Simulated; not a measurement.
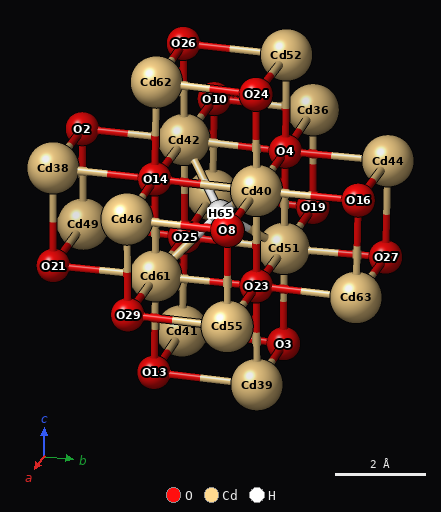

Starting structure of a defect cell of composition O₃₂Cd₃₂H. Style: ball-and-stick. Shown: the atoms within 5.0 Å of the atom that moves most (axes of the cell of the calculation (origin shifted)), from a free direction.

These are results of an electronic-structure code, DFT, PBEsol, PAW, plane waves, not measurements.

Set-up: plane-wave cutoff 420 eV; k-point mesh 1 × 1 × 1; mesh shifted by (0.25, 0.25, 0.25); collinear spin; atoms relaxed in a fixed cell; force threshold 0.03 eV/Å; at most 80 steps.

```xyz
65
Lattice="9.3811 0.0000 0.0000 0.0000 9.3811 0.0000 0.0000 0.0000 9.3811" Properties=species:S:1:pos:R:3 pbc="T T T"
O     2.3429    9.3638    0.0117
O     2.3466    9.3760    4.6740
O     2.3443    4.6607    9.3802
O     2.3494    4.7060    4.6757
O     7.0433    0.0012    9.3558
O     7.0227    9.3809    4.7117
O     7.0377    4.6821    0.0011
O     7.0383    4.6822    4.6891
O     0.0199    2.3159    0.0021
O     9.3539    2.3848    4.7028
O     0.0142    7.0226    0.0477
O     0.0082    7.0183    4.7166
O     4.6980    2.3195    0.0002
O     4.6880    2.3336    4.6940
O     4.7147    7.0251    9.3635
O     4.6716    7.0491    4.7196
O     9.3566    0.0116    2.3762
O     9.3782    9.3460    7.0367
O     0.0534    4.6970    2.3659
O     9.3733    4.6948    7.0179
O     4.7378    9.3762    2.3410
O     4.7055    9.3782    7.0462
O     4.6661    4.6873    2.3601
O     4.6888    4.6807    7.0206
O     2.3283    2.3640    2.3182
O     2.3754    2.3465    7.0309
O     2.3441    7.0266    2.3770
O     2.3607    7.0586    7.0491
O     7.0600    2.3756    2.3792
O     6.9977    2.3341    7.0162
O     7.0340    7.0119    2.3532
O     7.0409    7.0223    7.0466
Cd    9.3528    9.3687    0.0019
Cd    9.3558    0.0170    4.6798
Cd    0.0018    4.6679    0.0271
Cd    9.3692    4.6825    4.7070
Cd    4.6898    0.0178    9.3643
Cd    4.7011    9.3624    4.6933
Cd    4.7259    4.7137    9.3731
Cd    4.6828    4.6934    4.6841
Cd    2.3286    2.3008    0.0290
Cd    2.3400    2.3547    4.6846
Cd    2.3044    7.0471    0.0059
Cd    2.3162    7.0721    4.7072
Cd    7.0356    2.3455    0.0122
Cd    7.0425    2.3556    4.6934
Cd    7.0374    7.0404    9.3665
Cd    7.0541    7.0503    4.7028
Cd    2.3470    0.0203    2.3621
Cd    2.3333    9.3660    7.0460
Cd    2.3516    4.6710    2.3143
Cd    2.3658    4.7344    7.0258
Cd    7.0109    9.3740    2.3508
Cd    7.0326    9.3683    7.0385
Cd    7.0304    4.6745    2.3524
Cd    6.9975    4.7013    7.0358
Cd    9.3658    2.3528    2.3662
Cd    0.0113    2.3355    7.0251
Cd    0.0193    7.0499    2.3267
Cd    9.3725    7.0251    7.0307
Cd    4.6971    2.3611    2.3473
Cd    4.6776    2.3714    7.0463
Cd    4.6878    7.0000    2.3591
Cd    4.6911    7.0353    7.0441
H     3.5063    3.5181    3.5260
```

What does the optimiser find from here?

Answer. Over 9 geometry steps the energy falls by 2.360 eV per cell of the calculation. The largest force component goes from 0.7 to 0.025 eV/Å. The largest move is that of H65, 1.14 Å along [−1 1 1]. Largest moves by element: H 1.14 Å, Cd 0.23 Å, O 0.11 Å. The lattice vectors keep their values. Among the contacts that change: Cd61–H65 2.036 → 3.168 Å, O4–H65 2.018 → 0.986 Å, O4–Cd40 2.334 → 2.601 Å, O4–Cd42 2.351 → 2.615 Å. New near contacts form, among them: O4–H65 (2.02 → 0.99 Å). Near contacts open, among them: Cd61–H65 (2.04 → 3.17 Å). Bond angles that change, for instance: Cd40–O14–Cd42 89.4° → 102.7°, Cd42–O25–Cd51 90.3° → 103.6°, Cd40–O23–Cd51 91.5° → 102.9°. The program noted that the starting moments weren't kept.

The end point in the same view:

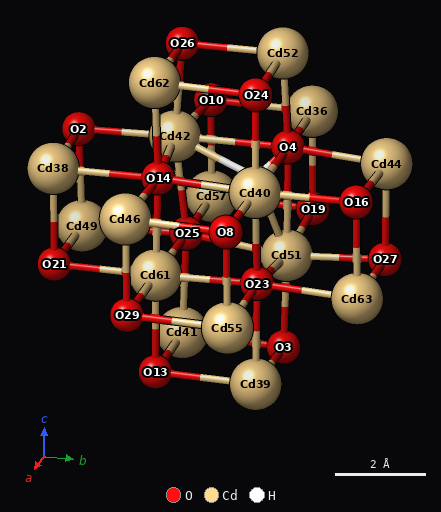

Cost: the PBEsol relaxation behind this (65 atoms in its input) took 10 s of wall time on one NVIDIA GB200 GPU, with 8 threads of Arm Neoverse V2. The command was `dft run in.yaml --threads 8 --pin off --max-ram 118750MiB --runs-dir r --events-out ev --progress --plain --backend cuda --devices 0, --max-vram 170GiB`. The host was shared, so the time is rough. The program was a development build.
